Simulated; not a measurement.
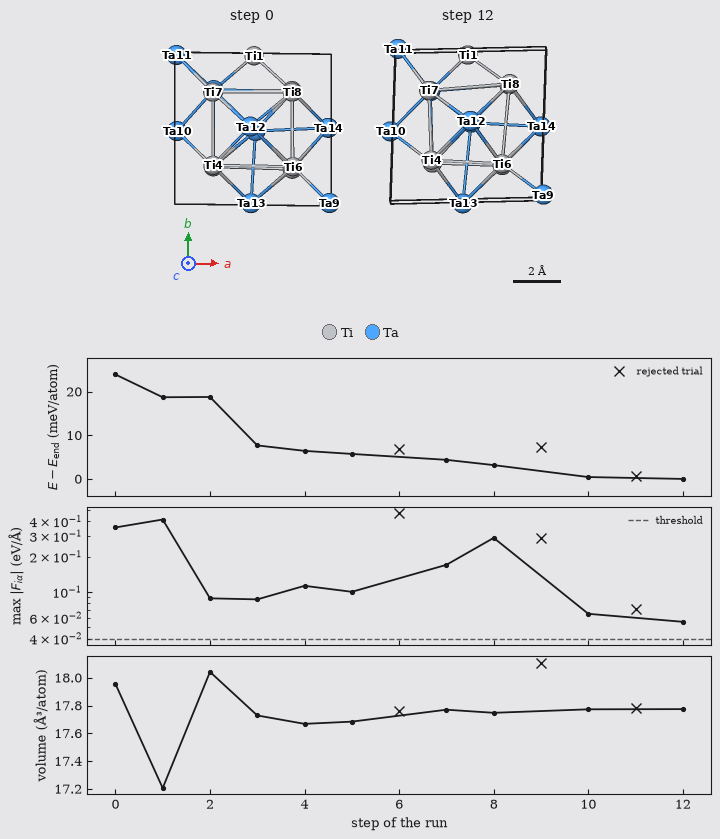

First and last geometry of a relaxation of solid TaTi (a generated structure, set up in P1) (coarse preliminary run), with the history of the run. The picture is a ball-and-stick view of the cell of the calculation, seen along the c axis.

Case: elements placed on the bcc lattice with unlike neighbours, relaxed further on a centred mesh.

Level of theory: DFT PBE, scalar-relativistic, plane waves, PAW. Settings: plane-wave cutoff 420 eV; k-point mesh 3 × 3 × 3; occupations gaussian; smearing width 0.1 eV; no spin polarisation; cell and atoms relaxed; force threshold 0.04 eV/Å; at most 25 steps.

### What do the curves and the structures tell?

The run was cut off at its time limit before the relaxation converged, so the last structure is only a point on the way. The energy falls by 23.9 meV per atom in 9 accepted moves (12 points after the start). Largest force component: 0.36 eV/Å at the start, 0.056 eV/Å at the end. Pressure: −0.26 GPa at the start and −0.06 GPa at the end. The line search rejected the trial steps at points 6, 9, 11 of the run, counted from 0. A Ta atom moves most relative to the cell: 0.27 Å roughly along [0 2 −1]. By element the largest moves are Ta 0.27 Å, Ti 0.24 Å. The volume changes by −1.0 %, with a 6.718 → 6.479 Å (−3.6 %), b 6.529 → 6.478 Å (−0.8 %), c 6.557 → 6.787 Å (+3.5 %), α 92.4° → 90.0°, β 89.4° → 90.0°, γ 90.7° → 86.8°. Some distances before and after: Ta–Ta 3.586 → 3.006 Å, Ta–Ti 3.493 → 2.976 Å, Ta–Ta 3.505 → 2.994 Å, Ta–Ta 3.052 → 3.500 Å. The space group (tolerance 0.01 Å) goes from P1 (No. 1) to Cm (No. 8). Cost: 5 min on 4 threads of Arm Neoverse V1, with other jobs on the host, peak memory 1.2 GiB.

```csv
step,"E − E(0), meV/atom","largest force component, eV/Å","pressure, GPa","volume, Å³/atom",note
0,0.00,0.3553,-0.26,17.956,
1,-5.22,0.4153,4.23,17.206,
2,-5.16,0.0884,-2.78,18.042,
3,-16.25,0.0866,-0.37,17.728,
4,-17.50,0.1130,0.41,17.668,
5,-18.20,0.1004,0.31,17.684,
6,-17.00,0.4687,0.54,17.763,rejected
7,-19.56,0.1706,-0.44,17.770,
8,-20.76,0.2896,0.38,17.748,
9,-16.66,0.2869,-2.39,18.108,rejected
10,-23.50,0.0652,-0.06,17.773,
11,-23.32,0.0711,0.03,17.782,rejected
12,-23.93,0.0557,-0.06,17.774,
```
